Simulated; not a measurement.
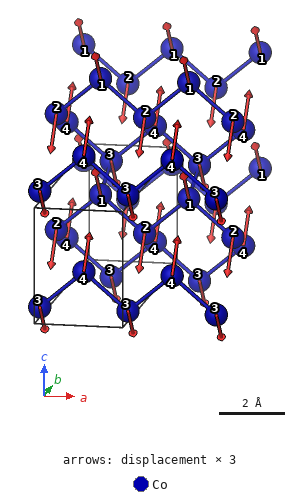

This is a relaxation of crystalline Co (built on the black phosphorus_64 type) (coarse preliminary run). The starting structure is drawn; red arrows show the displacements (the part carried along by the change of the cell is left out), magnified 3 times.

The picture is a ball-and-stick view of the conventional cell (2 times the calculation's cell), repeated 2 × 1 × 2 with one cell outlined, seen slightly off an axis. Lengths and directions refer to the drawn axes.

Case: black phosphorus type (Cmce, No. 64).

Computed with an electronic-structure code, DFT r2SCAN, scalar-relativistic, plane waves, PAW.

Input file:
```yaml
crystal:
  lattice:
    - [1.3926417893, -4.4177458573, 0.0]
    - [1.3926417893, 4.4177458573, 0.0]
    - [0.0, 0.0, 3.6856622581]
  atoms:
    - { symbol: Co, position: [0.098, 0.902, 0.91], spin: 1.7 }
    - { symbol: Co, position: [0.598, 0.402, 0.59], spin: 1.7 }
    - { symbol: Co, position: [0.902, 0.098, 0.09], spin: 1.7 }
    - { symbol: Co, position: [0.402, 0.598, 0.41], spin: 1.7 }
basis:
  ecutwfc: 500
kpoints:
  mp_grid: { grid: [6, 6, 6] }
hamiltonian:
  xc: r2scan
scf:
  occupations: { method: gaussian, width: 0.1 }
  lower_state_search: "off"
output:
  forces: true
  stress: true
  eigenvalues: true
  populations: true
magnetization:
  spin_polarized: true
relax:
  adjacent_minimum: "off"
  f_tol: 0.04
  max_steps: 70
  cell: { stress_tol: 0.4 }
```

**What did the optimiser do to the structure, and how much energy did it gain?**

The largest moves relative to the cell, 0.48 Å, are those of Co1, Co2, Co3 and Co4. Co3 goes along [0 1 −2]. The drawn cell changes as follows: a 2.785 → 2.683 Å (−3.7 %), b 8.835 → 8.696 Å (−1.6 %), c 3.686 → 3.976 Å (+7.9 %); the volume changes by +2.3 %. Near-neighbour distances that change, for instance: Co1–Co3 3.097 → 2.403 Å, Co1–Co2 1.825 → 2.397 Å, Co1–Co3 (another image) 1.854 → 2.354 Å, Co1–Co2 (another image) 2.867 → 2.400 Å. New near contacts form: Co1–Co3 (3.10 → 2.40 Å), Co2–Co4 (3.10 → 2.40 Å). Among the angles between lasting bonds that change: Co2–Co1–Co2 99.5° → 68.1°, Co2–Co1–Co3 103.4° → 90.0°. The space group (tolerance 0.01 Å) goes from Cmce (No. 64) to Fmmm (No. 69). The energy falls by 2402 meV per atom in 6 accepted moves (7 points after the start). The largest force component goes from 8.9 to 0.02 eV/Å. Pressure: 96.83 GPa at the start and −0.21 GPa at the end. The SCF was repeated once at an unchanged geometry on a basis and grid sized afresh for the cell, which shifted the energy by 0.6 meV per atom at most. The run took of the order of 4 core-minutes on a shared host.
